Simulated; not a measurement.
## Ge$_{16}$N: molecular dynamics (part 5 of 5)

Ge$_{16}$N (defect cell, 17 atoms in the cell); DFT PBE, scalar-relativistic, plane waves, PAW, PAW set soft_1, no spin polarisation; cutoff 420 eV, 2×2×2 k-mesh, Fermi–Dirac smearing of 0.05 eV. It belongs to a series of runs on one base structure; here: dynamics from the last frame of the run before.

Geometry of the input (Å; fractional positions):
```
0.0000  5.6600  5.6600
5.6600  0.0000  5.6600
5.6600  5.6600  0.0000
Ge -0.0321  0.0080  0.0378
Ge 0.1541  0.2145  0.0235
Ge 0.0814  -0.0554  0.4050
Ge 0.0873  0.0894  0.6695
Ge -0.1263  0.5689  0.0442
Ge 0.1176  0.5528  0.1915
Ge 0.0039  0.4444  0.5693
Ge 0.1393  0.5508  0.7114
Ge 0.5106  0.0112  -0.0217
Ge 0.6039  0.1440  0.1299
Ge 0.4603  0.0755  0.4740
Ge 0.7016  0.0752  0.6039
Ge 0.4960  0.5170  -0.0360
Ge 0.4500  0.6916  0.1644
Ge 0.5247  0.4993  0.5075
Ge 0.6672  0.6687  0.5942
N  1.1170  0.7958  0.2106
```

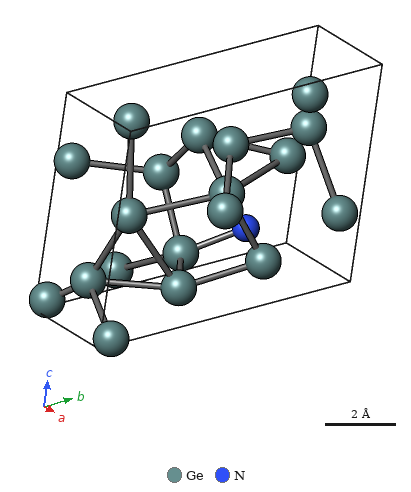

The geometry at step 222 of the log (ball-and-stick view of the cell of the calculation, seen slightly off an axis).

Trajectory as extended XYZ, continued
```
17
Lattice="0.0000 5.6600 5.6600 5.6600 0.0000 5.6600 5.6600 5.6600 0.0000" Properties=species:S:1:pos:R:3:forces:R:3 step=193 time_fs=193.0 energy=-69096.52942 temperature=1063.4
Ge    0.3888    0.1821    0.2024   -0.3031   0.8921  -0.1312
Ge    2.1755    0.9924    1.8898   -0.1779  -0.2814   0.4992
Ge    2.1596    2.8177    0.0027   -0.2083  -0.6456  -0.4773
Ge    4.1165    4.1905    0.6149    0.5443   0.4737   0.5026
Ge    3.8267   -0.8577    3.5976   -0.4124   0.5931   0.1998
Ge    3.7638    2.1793    4.1607    0.3478  -1.3157   0.7623
Ge    5.3026    2.9090    2.5123    0.8997   0.8201  -0.7866
Ge    6.8272    4.3992    3.9486    0.1973   0.1289  -0.7425
Ge    0.2178    2.0360    3.3286    0.1106   0.1248   0.4012
Ge    1.5788    4.9364    3.7734   -0.9638  -0.5735   0.2195
Ge    3.0419    6.0054    2.0805    0.2244   0.0046  -0.7451
Ge    3.5942    6.5081    4.4451    0.7966   0.4491   1.1156
Ge    2.8208    3.8531    5.8280   -1.2412   0.1302  -0.2676
Ge    4.8532    3.1085    6.9011    0.3851   0.3959   1.6301
Ge    5.7031    5.2918    5.9731    0.1107   1.1523  -0.1517
Ge    7.0008    7.4975    6.6719   -0.4745  -0.4490  -0.2714
N     5.3473    7.6648   11.2191    0.1648  -1.8993  -1.7569
17
Lattice="0.0000 5.6600 5.6600 5.6600 0.0000 5.6600 5.6600 5.6600 0.0000" Properties=species:S:1:pos:R:3:forces:R:3 step=199 time_fs=199.0 energy=-69096.50580 temperature=1038.5
Ge    0.4020    0.2156    0.2385   -0.3848   0.6092  -0.4410
Ge    2.1899    0.9720    1.8998   -0.1325  -0.2168   0.5211
Ge    2.1432    2.8274    0.0078   -0.1737  -0.6423  -0.5028
Ge    4.1110    4.2105    0.6196    0.5995   0.3758   0.5007
Ge    3.8215   -0.8804    3.6192   -0.3511   0.5590   0.1909
Ge    3.7428    2.2088    4.1680    0.3448  -1.4268   0.7395
Ge    5.2954    2.9218    2.5402    0.9816   0.6512  -1.2266
Ge    6.8154    4.4029    3.9109    0.2745   0.2403  -0.5589
Ge    0.2372    2.0351    3.3521    0.1408   0.1008   0.3957
Ge    1.5701    4.9340    3.7505   -1.0521  -0.4947   0.2447
Ge    3.0382    6.0313    2.0467    0.2719  -0.0930  -0.5716
Ge    3.6080    6.4648    4.4222    0.7351   0.5494   1.1745
Ge    2.8215    3.8704    5.8132   -1.1230   0.2246  -0.0851
Ge    4.8381    3.0886    6.9290    0.3880   0.1970   1.2470
Ge    5.7222    5.2494    5.9788    0.1969   1.1933  -0.1312
Ge    7.0141    7.4956    6.6389   -0.8098  -0.2904  -0.2242
N     5.3511    7.6720   11.1959    0.0938  -1.5367  -1.2727
17
Lattice="0.0000 5.6600 5.6600 5.6600 0.0000 5.6600 5.6600 5.6600 0.0000" Properties=species:S:1:pos:R:3:forces:R:3 step=205 time_fs=205.0 energy=-69096.53241 temperature=1046.4
Ge    0.4133    0.2518    0.2724   -0.4274   0.1463  -0.6872
Ge    2.2037    0.9507    1.9122   -0.0892  -0.1738   0.5465
Ge    2.1260    2.8340    0.0105   -0.1393  -0.5878  -0.5254
Ge    4.1084    4.2322    0.6267    0.6254   0.2438   0.4801
Ge    3.8146   -0.9003    3.6416   -0.2835   0.4948   0.1816
Ge    3.7235    2.2314    4.1787    0.3949  -1.5048   0.6104
Ge    5.2929    2.9377    2.5622    0.8975   0.4321  -1.5597
Ge    6.8049    4.4077    3.8707    0.3705   0.3953  -0.3381
Ge    0.2572    2.0347    3.3773    0.1775   0.0691   0.3817
Ge    1.5564    4.9293    3.7289   -1.0533  -0.4222   0.2192
Ge    3.0358    6.0567    2.0104    0.3227  -0.1591  -0.3167
Ge    3.6253    6.4243    4.4049    0.6458   0.5850   1.1356
Ge    2.8169    3.8886    5.7981   -0.9301   0.2813   0.1340
Ge    4.8250    3.0695    6.9627    0.4897  -0.2271   0.3777
Ge    5.7421    5.2130    5.9838    0.2378   1.1340  -0.1340
Ge    7.0235    7.4923    6.6048   -1.0589  -0.1322  -0.1986
N     5.3569    7.6424   11.1423   -0.1801  -0.5746  -0.3072
17
Lattice="0.0000 5.6600 5.6600 5.6600 0.0000 5.6600 5.6600 5.6600 0.0000" Properties=species:S:1:pos:R:3:forces:R:3 step=210 time_fs=210.0 energy=-69096.49423 temperature=1028.5
Ge    0.4212    0.2826    0.2981   -0.4188  -0.3178  -0.8053
Ge    2.2147    0.9323    1.9246   -0.0602  -0.1449   0.5699
Ge    2.1111    2.8374    0.0109   -0.1000  -0.5130  -0.5370
Ge    4.1086    4.2513    0.6343    0.6271   0.1130   0.4411
Ge    3.8078   -0.9151    3.6609   -0.2138   0.4169   0.1712
Ge    3.7088    2.2447    4.1899    0.4730  -1.5326   0.4396
Ge    5.2941    2.9525    2.5749    0.7275   0.2145  -1.7501
Ge    6.7975    4.4131    3.8360    0.4597   0.5440  -0.1311
Ge    0.2745    2.0345    3.3997    0.2175   0.0371   0.3747
Ge    1.5412    4.9238    3.7116   -0.9967  -0.3608   0.1769
Ge    3.0350    6.0773    1.9790    0.3536  -0.1764  -0.0542
Ge    3.6421    6.3927    4.3947    0.5494   0.5870   1.0339
Ge    2.8096    3.9049    5.7859   -0.7604   0.3150   0.3122
Ge    4.8158    3.0530    6.9923    0.4803  -0.4048  -0.2006
Ge    5.7595    5.1867    5.9875    0.2432   1.0329  -0.1414
Ge    7.0276    7.4891    6.5758   -1.2067  -0.0089  -0.1884
N     5.3586    7.6057   11.0904   -0.3746   0.1989   0.2885
17
Lattice="0.0000 5.6600 5.6600 5.6600 0.0000 5.6600 5.6600 5.6600 0.0000" Properties=species:S:1:pos:R:3:forces:R:3 step=216 time_fs=216.0 energy=-69096.39708 temperature=986.3
Ge    0.4288    0.3181    0.3255   -0.3886  -0.8023  -0.8534
Ge    2.2278    0.9096    1.9419   -0.0323  -0.1108   0.5859
Ge    2.0928    2.8392    0.0089   -0.0376  -0.4008  -0.5283
Ge    4.1114    4.2745    0.6454    0.6074  -0.0584   0.3629
Ge    3.7988   -0.9311    3.6848   -0.1119   0.3141   0.1534
Ge    3.6934    2.2540    4.2052    0.5879  -1.5108   0.2023
Ge    5.2987    2.9711    2.5824    0.4460  -0.0706  -1.8790
Ge    6.7907    4.4221    3.7937    0.5682   0.7244   0.1266
Ge    0.2962    2.0346    3.4283    0.2709   0.0075   0.3737
Ge    1.5185    4.9156    3.6917   -0.8870  -0.2889   0.1172
Ge    3.0356    6.1012    1.9410    0.3628  -0.1405   0.2820
Ge    3.6646    6.3573    4.3868    0.4205   0.5700   0.8613
Ge    2.7976    3.9257    5.7727   -0.5795   0.3466   0.4855
Ge    4.8068    3.0314    7.0269    0.3524  -0.4028  -0.5835
Ge    5.7815    5.1597    5.9913    0.2224   0.8855  -0.1469
Ge    7.0271    7.4852    6.5401   -1.3168   0.1136  -0.1895
N     5.3521    7.5666   11.0347   -0.4848   0.8243   0.6299
17
Lattice="0.0000 5.6600 5.6600 5.6600 0.0000 5.6600 5.6600 5.6600 0.0000" Properties=species:S:1:pos:R:3:forces:R:3 step=222 time_fs=222.0 energy=-69096.32113 temperature=958.5
Ge    0.4346    0.3499    0.3489   -0.4016  -1.0270  -0.8916
Ge    2.2408    0.8862    1.9621   -0.0095  -0.0716   0.5700
Ge    2.0744    2.8391    0.0044    0.0391  -0.2837  -0.4904
Ge    4.1172    4.2976    0.6582    0.5657  -0.2296   0.2552
Ge    3.7892   -0.9456    3.7095    0.0058   0.2195   0.1337
Ge    3.6807    2.2562    4.2215    0.6792  -1.4254  -0.0326
Ge    5.3054    2.9895    2.5810    0.1364  -0.3458  -1.9104
Ge    6.7865    4.4345    3.7519    0.6566   0.8780   0.3660
Ge    0.3193    2.0346    3.4587    0.3201   0.0005   0.3811
Ge    1.4916    4.9060    3.6722   -0.7661  -0.2285   0.0618
Ge    3.0379    6.1246    1.9043    0.3334  -0.0444   0.5976
Ge    3.6893    6.3246    4.3831    0.2952   0.5427   0.6710
Ge    2.7827    3.9483    5.7617   -0.4338   0.3676   0.5882
Ge    4.7995    3.0078    7.0590    0.1749  -0.3004  -0.7384
Ge    5.8046    5.1368    5.9945    0.1806   0.7383  -0.1426
Ge    7.0203    7.4818    6.5033   -1.3566   0.1934  -0.2053
N     5.3340    7.5470   10.9941   -0.4195   1.0165   0.7867
17
Lattice="0.0000 5.6600 5.6600 5.6600 0.0000 5.6600 5.6600 5.6600 0.0000" Properties=species:S:1:pos:R:3:forces:R:3 step=227 time_fs=227.0 energy=-69096.30810 temperature=962.9
Ge    0.4379    0.3729    0.3653   -0.4554  -0.9998  -0.9642
Ge    2.2516    0.8664    1.9811    0.0040  -0.0341   0.5263
Ge    2.0590    2.8379   -0.0011    0.1078  -0.1931  -0.4435
Ge    4.1242    4.3162    0.6699    0.5163  -0.3583   0.1526
Ge    3.7812   -0.9569    3.7308    0.1105   0.1513   0.1209
Ge    3.6725    2.2527    4.2351    0.7009  -1.3117  -0.2100
Ge    5.3115    3.0037    2.5728   -0.0993  -0.5364  -1.8675
Ge    6.7855    4.4481    3.7182    0.6925   0.9635   0.5298
Ge    0.3398    2.0347    3.4856    0.3481   0.0091   0.3913
Ge    1.4661    4.8971    3.6562   -0.6723  -0.1883   0.0264
Ge    3.0410    6.1441    1.8756    0.2764   0.0721   0.8198
Ge    3.7110    6.2991    4.3825    0.2060   0.5164   0.5188
Ge    2.7686    3.9686    5.7547   -0.3354   0.3742   0.6098
Ge    4.7940    2.9869    7.0832    0.0298  -0.2048  -0.7756
Ge    5.8247    5.1204    5.9966    0.1381   0.6261  -0.1289
Ge    7.0097    7.4796    6.4717   -1.3358   0.2191  -0.2236
N     5.3108    7.5494   10.9749   -0.2322   0.8949   0.9176
17
Lattice="0.0000 5.6600 5.6600 5.6600 0.0000 5.6600 5.6600 5.6600 0.0000" Properties=species:S:1:pos:R:3:forces:R:3 step=233 time_fs=233.0 energy=-69096.35501 temperature=1002.6
Ge    0.4400    0.3964    0.3808   -0.5113  -0.8459  -1.0664
Ge    2.2646    0.8423    2.0063    0.0136   0.0155   0.4413
Ge    2.0409    2.8357   -0.0098    0.1841  -0.0930  -0.3833
Ge    4.1348    4.3370    0.6847    0.4441  -0.4764   0.0248
Ge    3.7720   -0.9699    3.7570    0.2348   0.0853   0.1124
Ge    3.6656    2.2428    4.2506    0.6514  -1.1403  -0.3907
Ge    5.3185    3.0185    2.5548   -0.3151  -0.6972  -1.7290
Ge    6.7872    4.4688    3.6798    0.6665   0.9939   0.6674
Ge    0.3661    2.0348    3.5198    0.3534   0.0213   0.3931
Ge    1.4325    4.8855    3.6369   -0.5693  -0.1405   0.0015
Ge    3.0460    6.1679    1.8447    0.1676   0.2306   1.0228
Ge    3.7382    6.2706    4.3840    0.1236   0.4804   0.3570
Ge    2.7501    3.9948    5.7488   -0.2359   0.3643   0.5652
Ge    4.7875    2.9608    7.1090   -0.1195  -0.0973  -0.7560
Ge    5.8495    5.1033    5.9985    0.0848   0.5055  -0.1034
Ge    6.9910    7.4780    6.4326   -1.2448   0.2041  -0.2339
N     5.2781    7.5722   10.9728    0.0720   0.5898   1.0771
17
Lattice="0.0000 5.6600 5.6600 5.6600 0.0000 5.6600 5.6600 5.6600 0.0000" Properties=species:S:1:pos:R:3:forces:R:3 step=239 time_fs=239.0 energy=-69096.45732 temperature=1074.0
Ge    0.4396    0.4160    0.3913   -0.4890  -0.7187  -1.1214
Ge    2.2779    0.8181    2.0339    0.0108   0.0697   0.3327
Ge    2.0236    2.8330   -0.0204    0.2507   0.0047  -0.3305
Ge    4.1477    4.3557    0.6998    0.3563  -0.5345  -0.0966
Ge    3.7638   -0.9827    3.7839    0.3511   0.0384   0.1024
Ge    3.6619    2.2274    4.2644    0.5781  -0.9467  -0.5142
Ge    5.3241    3.0301    2.5283   -0.4309  -0.7892  -1.4881
Ge    6.7921    4.4944    3.6442    0.5502   0.9345   0.7353
Ge    0.3943    2.0350    3.5563    0.3192   0.0210   0.3585
Ge    1.3958    4.8732    3.6175   -0.4737  -0.0758   0.0073
Ge    3.0519    6.1931    1.8183    0.0241   0.3737   1.1522
Ge    3.7662    6.2441    4.3872    0.0646   0.4382   0.2189
Ge    2.7304    4.0229    5.7456   -0.1469   0.3283   0.4643
Ge    4.7803    2.9340    7.1315   -0.2326   0.0246  -0.6601
Ge    5.8750    5.0884    6.0000    0.0311   0.3988  -0.0741
Ge    6.9662    7.4773    6.3920   -1.0913   0.1600  -0.2099
N     5.2467    7.6098   10.9973    0.3282   0.2728   1.1232
17
Lattice="0.0000 5.6600 5.6600 5.6600 0.0000 5.6600 5.6600 5.6600 0.0000" Properties=species:S:1:pos:R:3:forces:R:3 step=244 time_fs=244.0 energy=-69096.56756 temperature=1149.0
Ge    0.4376    0.4298    0.3960   -0.3983  -0.6872  -1.1124
Ge    2.2891    0.7979    2.0584   -0.0066   0.1186   0.2293
Ge    2.0098    2.8307   -0.0305    0.2978   0.0874  -0.2961
Ge    4.1598    4.3695    0.7121    0.2640  -0.5246  -0.1825
Ge    3.7582   -0.9933    3.8070    0.4444   0.0129   0.0776
Ge    3.6608    2.2108    4.2741    0.5738  -0.7842  -0.5355
Ge    5.3272    3.0370    2.5005   -0.4434  -0.8235  -1.2097
Ge    6.7983    4.5194    3.6169    0.3860   0.8126   0.7479
Ge    0.4193    2.0353    3.5883    0.2595   0.0142   0.2841
Ge    1.3631    4.8625    3.6011   -0.4065  -0.0063   0.0500
Ge    3.0569    6.2156    1.8002   -0.1022   0.4545   1.2039
Ge    3.7901    6.2234    4.3908    0.0342   0.3979   0.1199
Ge    2.7131    4.0478    5.7446   -0.0735   0.2842   0.3499
Ge    4.7735    2.9115    7.1481   -0.3107   0.1660  -0.4705
Ge    5.8966    5.0774    6.0010   -0.0133   0.3245  -0.0481
Ge    6.9413    7.4773    6.3570   -0.9309   0.1107  -0.1596
N     5.2261    7.6471   11.0391    0.4257   0.0424   0.9517
17
Lattice="0.0000 5.6600 5.6600 5.6600 0.0000 5.6600 5.6600 5.6600 0.0000" Properties=species:S:1:pos:R:3:forces:R:3 step=250 time_fs=250.0 energy=-69096.67861 temperature=1231.9
Ge    0.4333    0.4436    0.3969   -0.2187  -0.7162  -1.0407
Ge    2.3027    0.7740    2.0891   -0.0325   0.1888   0.0796
Ge    1.9945    2.8284   -0.0441    0.3370   0.1789  -0.2602
Ge    4.1757    4.3840    0.7263    0.1095  -0.4334  -0.2675
Ge    3.7534   -1.0060    3.8354    0.5520   0.0066   0.0185
Ge    3.6621    2.1873    4.2836    0.6643  -0.6007  -0.4397
Ge    5.3292    3.0418    2.4616   -0.3670  -0.8255  -0.7920
Ge    6.8074    4.5532    3.5870    0.1305   0.5739   0.7406
Ge    0.4507    2.0357    3.6283    0.1485   0.0100   0.1300
Ge    1.3217    4.8495    3.5816   -0.3326   0.0859   0.1310
Ge    3.0625    6.2449    1.7837   -0.2434   0.4781   1.2188
Ge    3.8192    6.2001    4.3956    0.0213   0.3499   0.0244
Ge    2.6919    4.0792    5.7449    0.0178   0.2214   0.1952
Ge    4.7638    2.8850    7.1662   -0.4378   0.4205  -0.0127
Ge    5.9227    5.0654    6.0020   -0.0692   0.2575  -0.0151
Ge    6.9070    7.4778    6.3139   -0.7082   0.0389  -0.0583
N     5.2107    7.6930   11.1103    0.4282  -0.2347   0.3481
```

Summary

```json
{"quantity": "outcome", "value": "finished"}
{"quantity": "mean temperature over the second half", "value": "1183 K"}
{"quantity": "trajectory", "value": "250 steps, 250 fs"}
{"quantity": "ensemble", "value": "nvt_nose_hoover"}
{"quantity": "temperature in the input", "value": "1260.0 K"}
{"quantity": "time step", "value": "1 fs"}
{"quantity": "electrons treated", "value": "229"}
{"quantity": "potential energy (free energy of the electrons) (last step)", "value": "−69096.6786 eV"}
{"quantity": "Fermi energy (last step)", "value": "8.495 eV"}
{"quantity": "largest force (length of the vector) (last step)", "value": "1.332 eV/Å"}
{"quantity": "wall time", "value": "35 min (CPU time 68 min)"}
{"quantity": "peak memory", "value": "1.2 GiB"}
```

Notes

The input asks for low accuracy. The cell holds an odd number of electrons but the run has no spin polarisation. So short a trajectory is not equilibrated.
